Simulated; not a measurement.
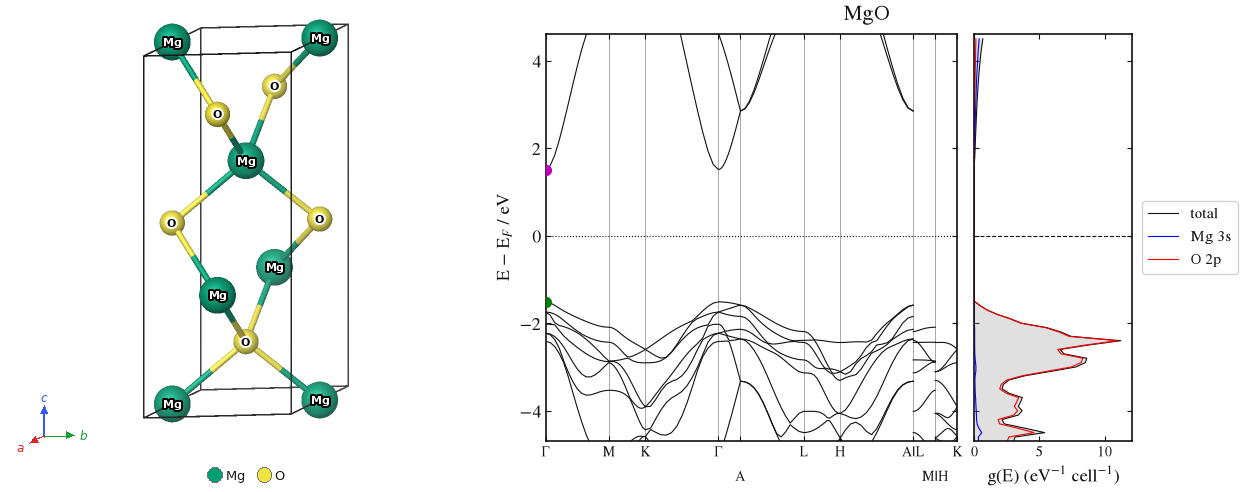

Band structure and density of states of MgO, space group P6_422 (No. 181), 6 atoms in the cell, beside the structure. Method: DFT PBE, scalar-relativistic, plane waves, PAW, no spin polarisation, 12×12×4 k mesh, 420 eV cutoff, Gaussian smearing of 0.02 eV. Energies are counted from the Fermi level. The partial curves are projected on Löwdin-orthogonalised atomic shells.

A wide-gap semiconductor or insulator. The gap along this path is 3.02 eV and direct: both edges lie at Γ. The top valence level at Γ is a single band, not degenerate (spin aside). The direct gaps are 3.02 eV at Γ and 4.43 eV at A. By projected weight, the top eV of the valence band is O 2p almost alone.

The structure is an invented one, so it need not be a known or stable phase.

The PBE single point behind this (6 atoms in its input) needed 83 s of wall time on one thread of Arm Neoverse V2, with a peak memory of 0.44 GiB. The host was shared, and the program was a development build.
